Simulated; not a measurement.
## InAs: a changed input and its effect

System: InAs (F-43m, 2 atoms in the cell).
Method of run 1: DFT, r2SCAN, all-electron PAW with datasets made for the crystal, scalar-relativistic, no spin polarisation.

Its volume is 0.80 times that of the source entry. Text and figures count atoms from 1; the logs count them from 0 in places.

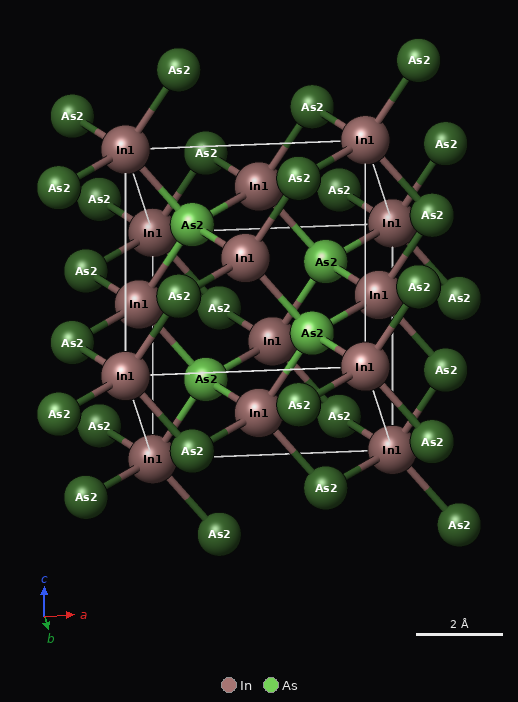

**Figure 1.** The structure (ball-and-stick view of the cell 4 times as large as that of the calculation, set on its symmetry axes, seen at an oblique angle; neighbours outside the cell are drawn fainter; atoms are numbered from 1 in the order of the input). An atom can appear more than once, as a periodic image.

## The input, run 1
```yaml
crystal:
  lattice:
    - [0.0, 2.8360163704, 2.8360163704]
    - [2.8360163704, 0.0, 2.8360163704]
    - [2.8360163704, 2.8360163704, 0.0]
  atoms:
    - { symbol: In, position: [0.0, 0.0, 0.0] }
    - { symbol: As, position: [0.25, 0.25, 0.25] }
kpoints:
  mp_grid: { grid: [11, 11, 11] }
scf:
  occupations: { method: fermi_dirac, width: 0.1 }
hamiltonian:
  xc: r2scan
  pseudopotentials: { kind: all_electron, datasets: crystal }
output:
  forces: true
  stress: true
  eigenvalues: true
```

Launched with:
```bash
dft run input.yaml --threads 1 --pin off --max-ram 2048MiB --backend cpu --events-out ev --progress --plain --runs-dir out
```

Hardware: 1 thread of AMD EPYC (Zen 5), 32 GiB of memory available, shared host.

## Output, shortened to warnings, some set-up lines, iterations and results (run 1)
```
Basis set: ecut = 320 eV, 609 PW (Γ), exchange–correlation on 96×96×96 points (27 copies of the dense FFT grid, shifted against one another)
Symmetry: 24 space group operations
k-points: 56 of 1331 (time reversal used)
Initial density: superposition of atomic densities (neutral atoms: chi_scale 0, normalization atom)
[...]
SCF iter   1: F=—  HF=-221603.261036 eV  |F-HF|=—  |Δ(HF+E_count)|=         —  Δρ=4.14e-2  dr2=1.16e0  dr2_τ=2.13e-2  ethr=3.42e-3  ⟨swp⟩=3.1  Hψ=5896  notcnv=0
SCF iter   2: F=—  HF=-221602.999078 eV  |F-HF|=—  |Δ(HF+E_count)|=   2.62e-1  Δρ=1.57e-2  dr2=7.97e-2  dr2_τ=5.23e-3  ethr=2.22e-4  ⟨swp⟩=2.5  Hψ=5348  notcnv=0
SCF iter   3: F=—  HF=-221603.027103 eV  |F-HF|=—  |Δ(HF+E_count)|=   2.80e-2  Δρ=6.09e-3  dr2=2.65e-2  dr2_τ=1.57e-3  ethr=2.21e-4  ⟨swp⟩=3.1  Hψ=3283  notcnv=0
SCF iter   4: F=—  HF=-221603.011585 eV  |F-HF|=—  |Δ(HF+E_count)|=   1.55e-2  Δρ=1.18e-3  dr2=4.76e-4  dr2_τ=1.57e-4  ethr=7.35e-5  ⟨swp⟩=3.0  Hψ=3381  notcnv=0
SCF iter   5: F=—  HF=-221603.016864 eV  |F-HF|=—  |Δ(HF+E_count)|=   5.28e-3  Δρ=4.16e-4  dr2=4.32e-5  dr2_τ=7.08e-6  ethr=1.32e-6  ⟨swp⟩=3.0  Hψ=3145  notcnv=0
SCF iter   6: F=—  HF=-221603.016921 eV  |F-HF|=—  |Δ(HF+E_count)|=   5.77e-5  Δρ=1.84e-4  dr2=6.18e-6  dr2_τ=1.35e-7  ethr=1.20e-7  ⟨swp⟩=3.0  Hψ=3148  notcnv=0
SCF iter   7: F=—  HF=-221603.016928 eV  |F-HF|=—  |Δ(HF+E_count)|=   6.54e-6  Δρ=2.58e-5  dr2=3.28e-7  dr2_τ=4.02e-8  ethr=1.72e-8  ⟨swp⟩=3.2  Hψ=2540  notcnv=0
SCF iter   8: F=—  HF=-221603.016928 eV  |F-HF|=—  |Δ(HF+E_count)|=   1.09e-7  Δρ=9.52e-6  dr2=2.67e-8  dr2_τ=3.31e-9  ethr=9.12e-10  ⟨swp⟩=3.1  Hψ=2964  notcnv=0
SCF iter   9: F=-221603.016928 eV  HF=-221603.016928 eV  |F-HF|=2.33e-9  |Δ(HF+E_count)|=   2.62e-8  Δρ=2.82e-6  dr2=2.33e-9  dr2_τ=7.27e-11  ethr=7.41e-11  ⟨swp⟩=3.0  …
SCF 1 converged in 9 iterations: F = -221603.016928 eV  dr2 = 2.33e-9
  Residual-converged pass: ⟨swp⟩=3.2  Hψ=2152  notcnv=0  max |occ|·‖R‖ = 5.1e-6 eV (tolerance 5.3e-6 eV)  dr2=2.56e-9  dr2_τ=7.40e-11  dr2_onsite=3.56e-8  max |Δocc| = 1.5e-9
SCF converged after 9 iterations
Free energy (F): -221603.016928 eV
Harris-Foulkes:  -221603.016928 eV  (|F-HF|=2.33e-9)
Internal energy: -221603.016910 eV  (E = F + TS)
E sigma→0 (E₀):  -221603.016919 eV
Entropy (-TS):   -0.000019 eV (-0.009 meV/atom)
Past the cutoff: the bands carry plane waves up to 2.50 times it, of which those up to 1.5 times it add -0.001084 eV an atom, each by itself; the spheres take 0.001254 eV an atom off the energy for waves past 2.50 times it
Past the cutoffs: a stress includes 0.0041 GPa for waves and charges beyond them, in addition to the slope of what the spheres take
In the spheres:  the bands' charges fall short by 1.7e-6 e at most (sound up to 1e-3)
Fermi energy:    13.422614 eV
--- Per-component energies (eV) ---
  E_band       = -796.643590
  E_kinetic    = 314.411407
  E_local      = -5502.416284  (includes V_loc(G=0)·N_el)
  E_nonlocal   = -685.366646
  E_hartree    = 2607.889553
  E_xc         = -126.162554
  E_vxc        = -183.180302  (∫ρ·V_xc dr)
  E_paw        = -225844.245598  (= ΣΔE_a)
  E_vpaw       = -12118.640151  (= ΣTr[D̂ρ^β])
  E_vtau       = 12.591674  (kinetic-family band-sum trace: ∫τ·v_τ [+ j·A + Jᵃ·Aᵃ] dr)
  E_ewald      = -4517.301385
  E_smearing   = -0.000019  (= −TS)
  E_closure    = 12150.174596  (closes the sum)
  Σ components = -221603.016928   (vs F -221603.016928, Δ=0.00e0)
  The terms above E_closure are by the made datasets' own strengths, without shells solved beside the bands.
--- Forces (eV/Å), atoms counted from 1 ---
  atom   1  In     0.00000000     0.00000000    -0.00000000
  atom   2  As    -0.00000000     0.00000000     0.00000000
  max |Σ_I F_I| component: 2.86e-17 eV/Å
--- Stress (GPa, compression-positive) ---
       21.454836      -0.000000      -0.000000
        0.000000      21.454836       0.000000
       -0.000000       0.000000      21.454836
  P = ⅓ Tr σ = 21.4548 GPa (214.548 kbar)
```

For run 2 the input was changed thus:
```diff
-    - { symbol: In, position: [0.0, 0.0, 0.0] }
-    - { symbol: As, position: [0.25, 0.25, 0.25] }
+    - { symbol: In, position: [0.0, 0.0, 0.0], spin: 1.0 }
+    - { symbol: As, position: [0.25, 0.25, 0.25], spin: 1.0 }
+  dispersion: d3bj
+magnetization:
+  spin_polarized: true
```

Predict how the results change.

The total energies belong to different models, so their difference says nothing on which is more stable or more accurate. The pressure goes from 21.45 to 20.15 GPa. With spin allowed, the absolute moment of the cell comes to 0.00 μB. The SCF takes 10 iterations against 9. On the same kind of shared host run 2 took about 2.9 times as long. The two runs start from different initial densities, which also moves the count.

## Output, shortened to warnings, some set-up lines, iterations and results (run 2)
```
Warning: the engine holds no damping parameters fitted to this dispersion correction and functional, so the run takes those fitted to r2scan beside the three-body term, which d3bj leaves out (hamiltonian.dispersion, under Limitations)
WARN: the starting moments were not kept: the SCF closed with an absolute magnetisation of 2.8e-8 μB, where they sum to 2 μB in size (2 sites). That is at most 0.1 of that sum. Measured as dr2_m measures the in/out step, that magnetisation stands 7.7e-17 eV from none, at or under the dr2_threshold of 6.2e-8 eV: it is no larger than a step whose dr2_m would equal this threshold. The system may …
Basis set: ecut = 320 eV, 609 PW (Γ), exchange–correlation on 96×96×96 points (27 copies of the dense FFT grid, shifted against one another)
Symmetry: 24 space group operations
k-points: 56 of 1331 (time reversal used)
Initial density: read from a saved state, or passed on in memory by an earlier SCF of this step, an earlier step, the calling program or the single point that the run made first
[...]
SCF iter   1: F=—  HF=-221603.406539 eV  |F-HF|=—  |Δ(HF+E_count)|=         —  Δρ=3.24e-3 (↑3.24e-3 ↓3.24e-3)  dr2=3.42e-3  dr2_τ=1.33e-4  dr2_m=7.96e-12  M=-0.000 μB …
SCF iter   2: F=—  HF=-221603.395277 eV  |F-HF|=—  |Δ(HF+E_count)|=   1.13e-2  Δρ=2.24e-3 (↑2.24e-3 ↓2.24e-3)  dr2=1.11e-3  dr2_τ=6.86e-7  dr2_m=4.97e-12  M=-0.000 μB …
SCF iter   3: F=—  HF=-221603.386785 eV  |F-HF|=—  |Δ(HF+E_count)|=   8.49e-3  Δρ=7.63e-4 (↑7.63e-4 ↓7.63e-4)  dr2=9.67e-4  dr2_τ=1.99e-6  dr2_m=6.28e-13  M=-0.000 μB …
SCF iter   4: F=—  HF=-221603.389818 eV  |F-HF|=—  |Δ(HF+E_count)|=   3.03e-3  Δρ=2.72e-4 (↑2.72e-4 ↓2.72e-4)  dr2=6.25e-5  dr2_τ=2.55e-6  dr2_m=2.11e-13  M=-0.000 μB …
SCF iter   5: F=—  HF=-221603.389665 eV  |F-HF|=—  |Δ(HF+E_count)|=   1.53e-4  Δρ=1.91e-4 (↑1.91e-4 ↓1.91e-4)  dr2=2.78e-5  dr2_τ=1.03e-8  dr2_m=1.33e-13  M=-0.000 μB …
SCF iter   6: F=—  HF=-221603.389463 eV  |F-HF|=—  |Δ(HF+E_count)|=   2.02e-4  Δρ=4.58e-5 (↑4.58e-5 ↓4.58e-5)  dr2=4.65e-6  dr2_τ=9.09e-9  dr2_m=1.27e-14  M=0.000 μB …
SCF iter   7: F=—  HF=-221603.389458 eV  |F-HF|=—  |Δ(HF+E_count)|=   5.13e-6  Δρ=2.95e-5 (↑2.95e-5 ↓2.95e-5)  dr2=1.66e-6  dr2_τ=4.34e-9  dr2_m=7.61e-15  M=0.000 μB …
SCF iter   8: F=—  HF=-221603.389453 eV  |F-HF|=—  |Δ(HF+E_count)|=   4.68e-6  Δρ=1.06e-5 (↑1.06e-5 ↓1.06e-5)  dr2=1.10e-7  dr2_τ=4.88e-10  dr2_m=1.16e-15  M=0.000 μB …
SCF iter   9: F=—  HF=-221603.389453 eV  |F-HF|=—  |Δ(HF+E_count)|=   2.18e-7  Δρ=5.39e-6 (↑5.39e-6 ↓5.39e-6)  dr2=3.78e-8  dr2_τ=2.80e-10  dr2_m=4.95e-16  M=0.000 μB …
SCF iter  10: F=-221603.389453 eV  HF=-221603.389453 eV  |F-HF|=9.60e-10  |Δ(HF+E_count)|=   3.78e-8  Δρ=1.41e-6 (↑1.41e-6 ↓1.41e-6)  dr2=4.00e-9  dr2_τ=2.01e-11  …
SCF 1 converged in 10 iterations: F = -221603.389453 eV  dr2 = 4.00e-9
  Residual-converged pass: ⟨swp⟩=3.0  Hψ=4134  notcnv=0  max |occ|·‖R‖ = 5.1e-6 eV (tolerance 5.3e-6 eV)  dr2=4.45e-9  dr2_τ=2.41e-11  dr2_m=1.22e-16  dr2_onsite=2.23e-8  max |Δocc| = 1.5e-10
this state was not tested for a lower state beside it, because the mixer in use, unlike msr1, does not test its closes by its own steps (another_mixer; see scf.mixing.algorithm and scf.lower_state_search)
SCF converged after 10 iterations
Magnetization: 0.0000 μB (18.0000 up, 18.0000 down)
Absolute magnetization: 0.0000 μB (∫|ρ↑−ρ↓|)
Spin contamination: 0.0157 ħ² per cell (⟨S²⟩ above its minimum at these occupations)
Per-site moments (μB) at R_I (Å): [(-3.213338886102952e-9, 1.013125666704912), (5.758711633305008e-9, 1.013125666704912)]
Free energy (F): -221603.389453 eV
Harris-Foulkes:  -221603.389453 eV  (|F-HF|=9.60e-10)
Internal energy: -221603.389434 eV  (E = F + TS)
E sigma→0 (E₀):  -221603.389443 eV
Entropy (-TS):   -0.000019 eV (-0.009 meV/atom)
Past the cutoff: the bands carry plane waves up to 2.50 times it, of which those up to 1.5 times it add -0.001085 eV an atom, each by itself; the spheres take 0.001253 eV an atom off the energy for waves past 2.50 times it
Past the cutoffs: a stress includes 0.0041 GPa for waves and charges beyond them, in addition to the slope of what the spheres take
In the spheres:  the bands' charges fall short by 1.7e-6 e at most (sound up to 1e-3)
Fermi energy:    13.422653 eV
--- Per-component energies (eV) ---
  E_band       = -796.642941
  E_kinetic    = 314.411576
  E_local      = -5502.414529  (includes V_loc(G=0)·N_el)
  E_nonlocal   = -685.365805
  E_hartree    = 2607.888012
  E_xc         = -126.162803
  E_vxc        = -183.180547  (∫ρ·V_xc dr)
  E_paw        = -225844.243399  (= ΣΔE_a)
  E_vpaw       = -12118.638076  (= ΣTr[D̂ρ^β])
  E_vtau       = 12.591624  (kinetic-family band-sum trace: ∫τ·v_τ [+ j·A + Jᵃ·Aᵃ] dr)
  E_ewald      = -4517.301385
  E_disp       = -0.372525  (pairwise vdW)
  E_smearing   = -0.000019  (= −TS)
  E_closure    = 12150.171425  (closes the sum)
  Σ components = -221603.389453   (vs F -221603.389453, Δ=0.00e0)
  The terms above E_closure are by the made datasets' own strengths, without shells solved beside the bands.
--- Forces (eV/Å), atoms counted from 1 ---
  atom   1  In     0.00000000     0.00000000     0.00000000
  atom   2  As    -0.00000000     0.00000000     0.00000000
  max |Σ_I F_I| component: 1.39e-17 eV/Å
--- Stress (GPa, compression-positive) ---
       20.147304       0.000000      -0.000000
        0.000000      20.147304       0.000000
       -0.000000       0.000000      20.147304
  P = ⅓ Tr σ = 20.1473 GPa (201.473 kbar)
```

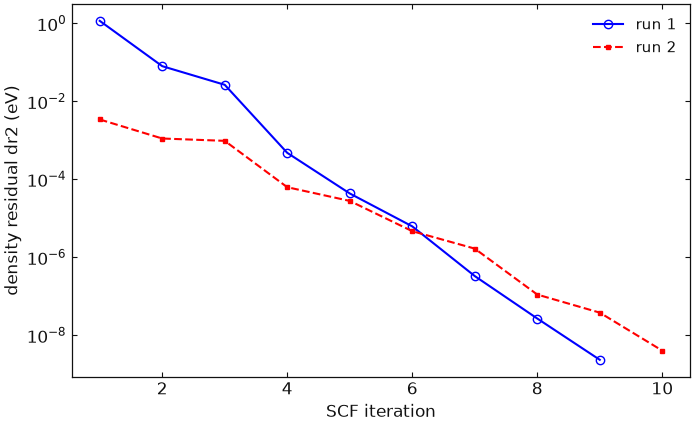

**Figure 2.** Convergence of the two runs: density residual dr2 against the SCF iteration. Run 1 takes 9 iterations in all, and run 2 takes 10.

## The two runs side by side

```csv
quantity,run 1,run 2
outcome,converged,converged
free energy per atom (eV),−110801.5085,−110801.6947
pressure (GPa),21.45,20.15
largest force (eV/Å),0.000,0.000
SCF iterations,9,10
irreducible k-points,56,56
plane waves at Γ,609,609
net moment of the cell (μB),–,0.00
absolute moment of the cell (μB),–,0.00
wall time (shared host),11 s,30 s
```

For run 1: The cell is under a pressure of 21 GPa at this level, so it is not at its volume of zero pressure. For run 2: Warnings: starting moments were lost or changed; no lower state was ruled out; the dispersion correction has no parameters fitted for this combination and takes those fitted for r2SCAN with other terms. The cell is under a pressure of 20 GPa at this level, so it is not at its volume of zero pressure.
